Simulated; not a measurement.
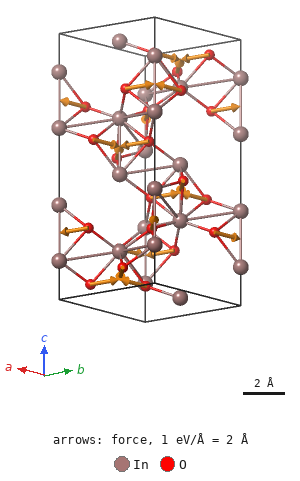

Starting geometry of solid In$_{2}$O$_{3}$ (built on the corundum type) with the computed forces as orange arrows. A ball-and-stick model of the conventional cell (3 times the calculation's cell), seen from a free direction. Lengths and directions refer to the drawn axes.

The calculation used an electronic-structure code, DFT, PBE, plane waves, PAW. Settings: plane-wave cutoff 420 eV; k-point mesh 6 × 6 × 6; occupations fermi dirac; smearing width 0.02 eV; no spin polarisation; cell and atoms relaxed; force threshold 0.005 eV/Å.

### What follows when this structure is relaxed?

It isn't relaxed: the largest force vector, on O atoms, is 0.78 eV/Å. The final displacements follow the starting forces only in part (cosine between the two patterns 0.84). The energy falls by 3.399 eV per cell of the calculation in 8 accepted moves (10 points after the start). Largest force component: 0.78 eV/Å at the start, 0.004 eV/Å at the end. Pressure: 51.71 GPa at the start and −0.01 GPa at the end. At 2 points the geometry stayed and the basis and grid were re-selected for the new cell (energy shift of 0.257 eV per cell of the calculation at most each time). The largest moves relative to the cell, 0.048 Å, are those of O atoms. By element the largest moves are O 0.048 Å, In 0.033 Å. The drawn cell changes as follows: a = b 5.164 → 5.576 Å (+8.0 %), c 14.047 → 14.756 Å (+5.0 %); the volume changes by +22.4 %. Near-neighbour distances that change, for instance: In–In 3.043 → 3.296 Å, In–In 2.950 → 3.165 Å, In–O 1.997 → 2.156 Å, In–O 2.158 → 2.288 Å. Bond angles that change, for instance: In–O–In 119.4° → 116.5°. The space group stays R-3c (No. 167). The run took 33 s on 4 threads of Arm Neoverse V2, on a shared host, peak memory 0.59 GiB.
